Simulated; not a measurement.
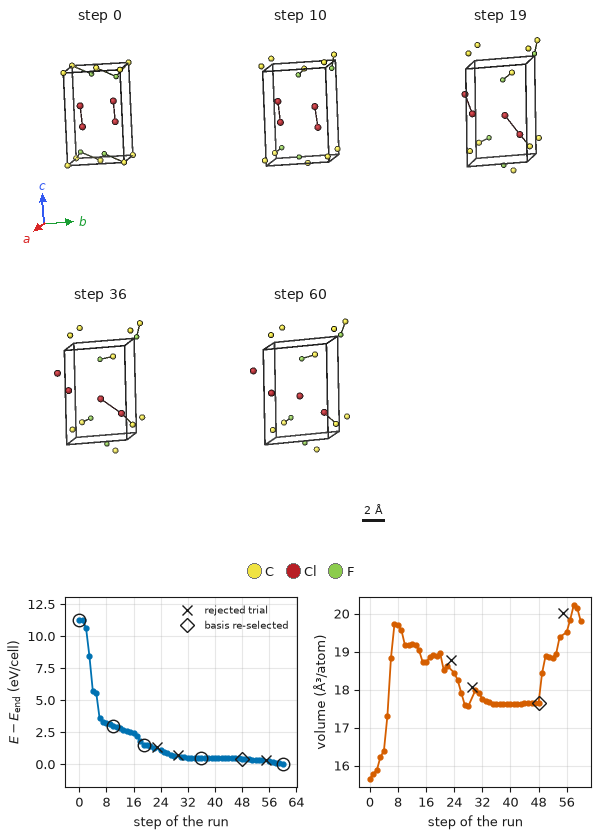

Frames of a relaxation of solid CCl$_{2}$F$_{2}$ (built on the CaGa2As2-166 type type), marked on the history of the run. A ball-and-stick model of the cell of the calculation, reduced to other axes, seen slightly off an axis. Lengths and directions refer to the drawn axes.

Case: shaken.

Level of theory: DFT, PBEsol, plane waves, PAW.

Input
```yaml
crystal:
  lattice:
    - [3.0529896513, 1.7109448293, 18.0418163242]
    - [-1.6278627749, 0.8817132855, 9.0358293442]
    - [-0.0279587139, -1.8788673391, 9.0425253651]
  atoms:
    - { symbol: C, position: [-0.0016072109, 0.0116918532, -0.0071579414] }
    - { symbol: Cl, position: [0.2363916024, 0.4493851643, 0.4697076184] }
    - { symbol: Cl, position: [0.2712809073, 0.5266813289, 0.5399787404] }
    - { symbol: F, position: [0.1461528307, 0.2900780752, 0.3131285802] }
    - { symbol: F, position: [0.350012345, 0.7094316987, 0.6934475275] }
    - { symbol: C, position: [0.4964775873, -0.0040666673, 0.0107585961] }
    - { symbol: Cl, position: [0.733528676, 0.4801987458, 0.4485497694] }
    - { symbol: Cl, position: [0.7765324914, 0.5496464327, 0.5128252396] }
    - { symbol: F, position: [0.6505115185, 0.3234960109, 0.2791480307] }
    - { symbol: F, position: [0.846963773, 0.702517691, 0.7027839934] }
kpoints:
  mp_grid: { grid: [4, 6, 6] }
hamiltonian:
  xc: pbesol
scf:
  occupations: { method: fermi_dirac, width: 0.05 }
relax:
  f_tol: 0.01
  cell: {}
  max_steps: 120
output:
  write_density: true
  write_potential: true
  elf: true
  volumetric_format: npy
```

Command:
```bash
dft run input.yaml --threads 2 --pin off --max-ram 2211MiB --backend cpu --events-out ev --progress --plain --runs-dir out
```

**Describe the path.**

The run was cut off at its time limit before the relaxation converged, so the last structure is only a point on the way. After 56 accepted moves (60 points after the start) the energy has fallen by 11.279 eV per cell of the calculation. The largest force component goes from 0.74 to 0.3 eV/Å. Pressure: 0.05 GPa at the start and −0.24 GPa at the end. The line search rejected the trial steps at points 23, 29, 55 of the run, counted from 0. At 1 point the geometry stayed and the basis and grid were re-selected for the new cell (energy shift of 0.111 eV per cell of the calculation at most each time). The largest move relative to the cell is that of Cl8, 2.81 Å along [0 −3 1]. By element the largest moves are Cl 2.81 Å, C 2.66 Å, F 2.28 Å. The drawn cell changes as follows: a 3.191 → 3.577 Å (+12.1 %), b 5.432 → 6.026 Å (+10.9 %), c 9.224 → 9.612 Å (+4.2 %), α 83.6° → 80.3°, β 80.3° → 77.4°, γ 89.8° → 94.0°; the volume changes by +26.5 %. Some distances before and after: C6–Cl8 5.822 → 1.745 Å, C6–Cl8 (another image) 4.941 → 2.294 Å, C1–Cl2 4.006 → 1.712 Å, C6–F10 2.014 → 4.008 Å. New near contacts form, among them: C1–Cl2 (4.01 → 1.71 Å), C6–Cl8 (5.82 → 1.75 Å), Cl3–Cl7 (3.67 → 2.10 Å), F5–C6 (2.02 → 1.34 Å). Near contacts open, among them: Cl2–Cl3 (1.96 → 2.72 Å), Cl7–Cl8 (1.98 → 3.21 Å). The space group stays P1 (No. 1). Energy changes below include the shifts from bases selected anew. From step 0 to 10: F4 moves most (1.17 Å), volume +22.4 %, energy −8.302 eV per cell of the calculation. From step 10 to 19: Cl8 moves most (1.51 Å), volume −1.4 %, energy −1.429 eV per cell of the calculation. From step 19 to 36: Cl8 moves most (0.86 Å), volume −6.7 %, energy −1.037 eV per cell of the calculation. From step 36 to 60: Cl7 moves most (0.72 Å), volume +12.4 %, energy −0.512 eV per cell of the calculation.

Limits of the set-up: without a dispersion correction the spacing of layers or molecules that only dispersion holds together is unreliable.

Timing: a run of the PBEsol relaxation behind this (10 atoms in its input) was stopped at its time limit after 25 min of wall time on 2 threads of Arm Neoverse V2, with a peak memory of 0.68 GiB. The host was shared, so the time is rough. The program was a development build.
